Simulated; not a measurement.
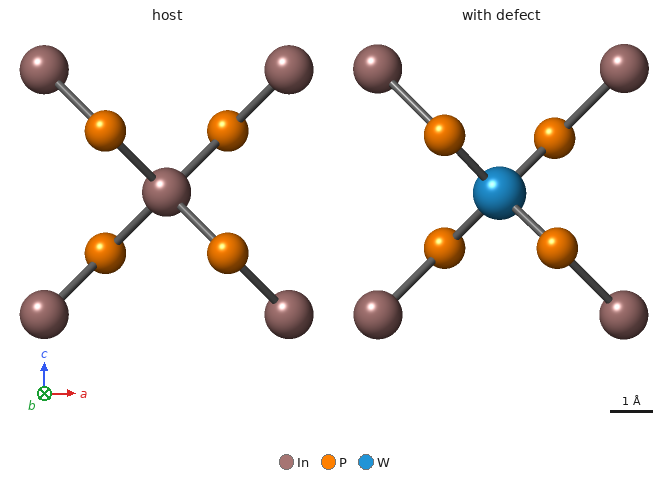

Left: perfect InP. Right: the same region with one point defect, after relaxing the atoms in a supercell of 64 sites. A ball-and-stick model of the atoms within 4.6 Å of one point, in a slice 4.2 Å thick across the line of sight, seen along the b axis.

These are results of an electronic-structure code, DFT, PBEsol, PAW, plane waves, not measurements. Set-up: plane-wave cutoff 420 eV; k-point mesh 1 × 1 × 1; mesh shifted by (0.25, 0.25, 0.25); no spin polarisation. Fermi-Dirac smearing of 0.01 eV. A uniform background neutralises the charged cell. The axes drawn are those of the host's conventional cell.

Q: Which defect is it?

A: An indium atom is replaced by tungsten.

The charge state of the cell is +3.

Q: How does the lattice respond?

A: In the host the In atom has 4 P at 2.55 Å; the W atom ends with 4 P at 2.29 to 2.33 Å. Of the host's atoms, a phosphorus atom moves furthest from its site, by 0.31 Å.

Limits of the set-up: the cell is charged, on a uniform background, and energies carry no finite-size correction.

The PBEsol relaxation behind this (64 atoms in its input) needed 4.7 s on one NVIDIA GB200 GPU, with 8 threads of Arm Neoverse V2. The machine was shared with other jobs. The program was a development build.
